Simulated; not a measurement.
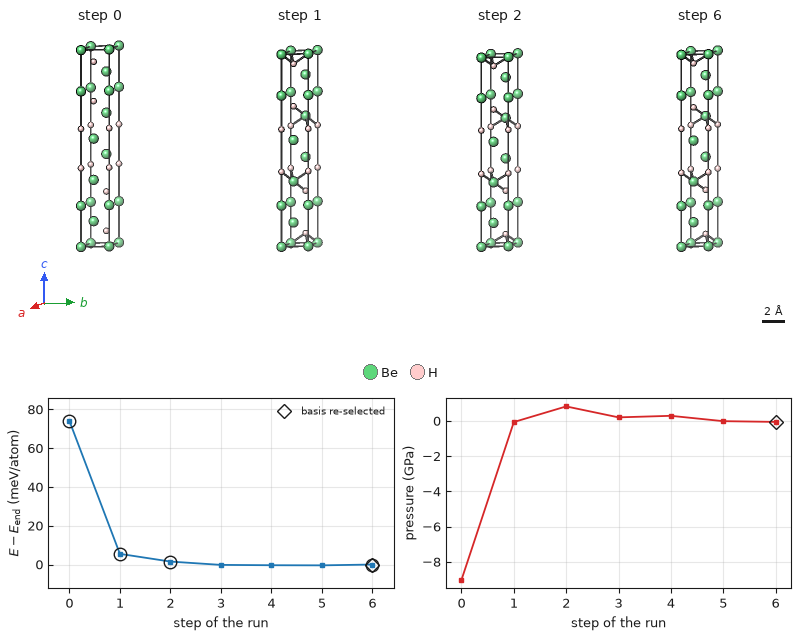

Frames of a relaxation of a crystal of Be$_{3}$H$_{2}$ (built on the tetradymite_166 type) (coarse preliminary run), marked on the history of the run. A ball-and-stick model of the conventional cell (3 times the calculation's cell), seen slightly off an axis. Lengths and directions refer to the drawn axes.

Case: tetradymite type (R-3m, No. 166).

Level of theory: DFT PBE, scalar-relativistic, plane waves, PAW. (plane-wave cutoff 420 eV; k-point mesh 6 × 6 × 6; occupations gaussian; smearing width 0.1 eV; no spin polarisation; cell and atoms relaxed; force threshold 0.04 eV/Å; at most 70 steps)

**What happens along the run?**

The largest moves relative to the cell, 0.26 Å, are those of H atoms. Largest moves by element: H 0.26 Å, Be 0.05 Å. Cell: a = b 2.603 → 2.489 Å (−4.4 %), c 18.096 → 17.647 Å (−2.5 %). Volume −10.8 %. Some distances before and after: Be–H 1.927 → 1.703 Å. The space group stays R-3m (No. 166). After 5 accepted moves (6 points after the start) the energy has fallen by 74.1 meV per atom. Largest force component: 0.73 eV/Å at the start, 0.0022 eV/Å at the end. The pressure goes from −9.02 to −0.05 GPa. The SCF was repeated once at an unchanged geometry on a basis and grid sized afresh for the cell, which shifted the energy by 0.4 meV per atom at most. Energy changes below include the shifts from bases selected anew. From step 0 to 1: H atoms move most (0.18 Å), volume −11.6 %, energy −68.6 meV per atom. From step 1 to 2: H atoms move most (0.09 Å), volume −0.2 %, energy −4.0 meV per atom. From step 2 to 6: Be atoms move most (0.03 Å), volume +1.0 %, energy −1.5 meV per atom.

```json
{"step": "0", "E − E(0), meV/atom": "0.00", "largest force component, eV/Å": "0.7317", "pressure, GPa": "-9.02", "volume, Å³/atom": "7.077", "note": ""}
{"step": "1", "E − E(0), meV/atom": "-68.61", "largest force component, eV/Å": "0.2321", "pressure, GPa": "-0.06", "volume, Å³/atom": "6.258", "note": ""}
{"step": "2", "E − E(0), meV/atom": "-72.59", "largest force component, eV/Å": "0.2204", "pressure, GPa": "0.83", "volume, Å³/atom": "6.248", "note": ""}
{"step": "3", "E − E(0), meV/atom": "-74.30", "largest force component, eV/Å": "0.0839", "pressure, GPa": "0.20", "volume, Å³/atom": "6.288", "note": ""}
{"step": "4", "E − E(0), meV/atom": "-74.47", "largest force component, eV/Å": "0.0042", "pressure, GPa": "0.29", "volume, Å³/atom": "6.295", "note": ""}
{"step": "5", "E − E(0), meV/atom": "-74.54", "largest force component, eV/Å": "0.0029", "pressure, GPa": "-0.01", "volume, Å³/atom": "6.312", "note": ""}
{"step": "6", "E − E(0), meV/atom": "-74.11", "largest force component, eV/Å": "0.0022", "pressure, GPa": "-0.05", "volume, Å³/atom": "6.312", "note": "same geometry, new basis"}
```

Cost: the PBE cell relaxation behind this (5 atoms in its input) took 3.4 s on one thread of Intel Xeon 6975P-C (Granite Rapids), with a peak memory of 0.34 GiB. Launch command: `dft run input.yaml --threads 1 --pin off --max-ram 2560MiB --backend cpu --events-out ev --progress --plain --runs-dir out`. The host was shared, so the time is rough. The program was a development build.
